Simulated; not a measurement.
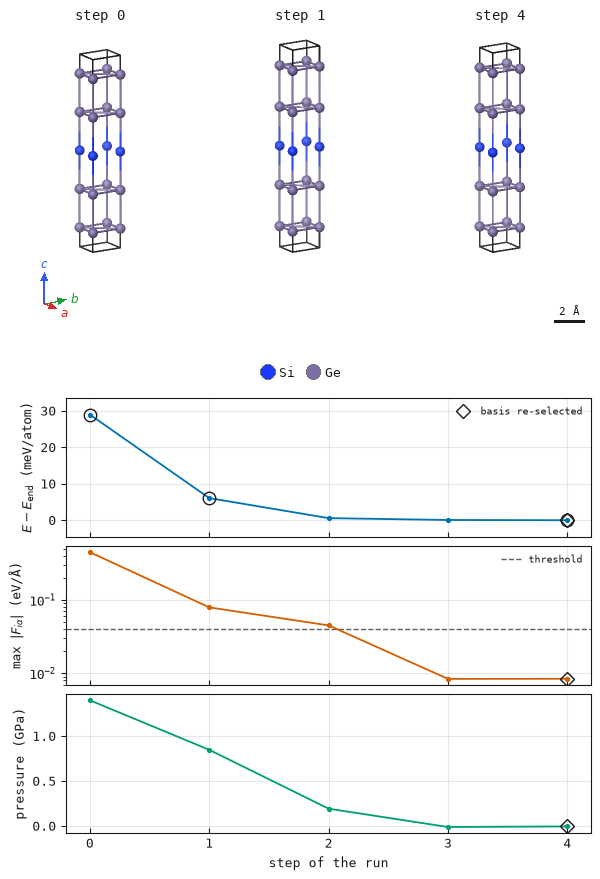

Frames of a relaxation of crystalline SiGe₄ (a generated structure, set up in P6/mmm) (coarse preliminary run), marked on the history of the run. Style: ball-and-stick. Shown: the cell of the calculation, slightly off an axis.

These are results of DFT PBE, scalar-relativistic, plane waves, PAW, not measurements.

Input
```yaml
crystal:
  lattice:
    - [2.83175342, 0.0, 0.0]
    - [-1.41587671, 2.4523704, 0.0]
    - [0.0, 0.0, 13.29590537]
  atoms:
    - { symbol: Si, position: [0.0, 0.0, 0.5] }
    - { symbol: Ge, position: [0.0, 0.0, 0.7] }
    - { symbol: Ge, position: [0.0, 0.0, 0.9] }
    - { symbol: Ge, position: [0.0, 0.0, 0.1] }
    - { symbol: Ge, position: [0.0, 0.0, 0.3] }
basis:
  ecutwfc: 420
kpoints:
  mp_grid: { grid: [6, 6, 2] }
hamiltonian:
  xc: pbe
scf:
  occupations: { method: gaussian, width: 0.1 }
  lower_state_search: "off"
output:
  forces: true
  stress: true
  eigenvalues: true
relax:
  adjacent_minimum: "off"
  f_tol: 0.04
  max_steps: 70
  cell: { stress_tol: 0.4 }
```

Run as
```bash
dft run input.yaml --threads 1 --pin off --max-ram 2560MiB --backend cpu --events-out ev --progress --plain --runs-dir out
```

Question: Describe the path.

Answer: After 3 accepted moves (4 points after the start) the energy has fallen by 29.0 meV per atom. The largest force component goes from 0.45 to 0.0084 eV/Å. Pressure: 1.40 GPa at the start and 0.00 GPa at the end. The SCF was repeated once at an unchanged geometry on a basis and grid sized afresh for the cell, which shifted the energy by 0.1 meV per atom at most. The largest moves relative to the cell, 0.063 Å, are those of Ge2 and Ge5. Ge5 goes along +c. Si stays in place. Cell: a = b 2.832 → 2.806 Å (−0.9 %), c 13.296 → 13.757 Å (+3.5 %). Volume +1.6 %. Some distances before and after: Ge2–Ge3 2.659 → 2.795 Å, Ge3–Ge4 2.659 → 2.790 Å, Si1–Ge2 2.659 → 2.688 Å, Ge2–Ge2 2.832 → 2.806 Å. The space group stays P6/mmm (No. 191). Energy changes below include the shifts from bases selected anew. From step 0 to 1: Ge atoms move most (0.09 Å), volume +0.7 %, energy −22.9 meV per atom. From step 1 to 4: Ge atoms move most (0.03 Å), volume +0.8 %, energy −6.1 meV per atom.

```
step  E − E(0), meV/atom  largest force component, eV/Å  pressure, GPa  volume, Å³/atom                      note
   0                0.00                         0.4522           1.40           18.467                          
   1              -22.90                         0.0796           0.85           18.604                          
   2              -28.39                         0.0452           0.19           18.725                          
   3              -28.90                         0.0084          -0.01           18.761                          
   4              -28.96                         0.0084           0.00           18.761  same geometry, new basis
```

Limits of the set-up: the k-point mesh may be coarse for a cell with partly filled bands.

Time and hardware: the PBE cell relaxation behind this (5 atoms in its input) needed 20 s of wall time on one thread of Intel Xeon at 2.7 GHz, with a peak memory of 0.4 GiB. The host was shared, so the time is rough. The program was a development build.
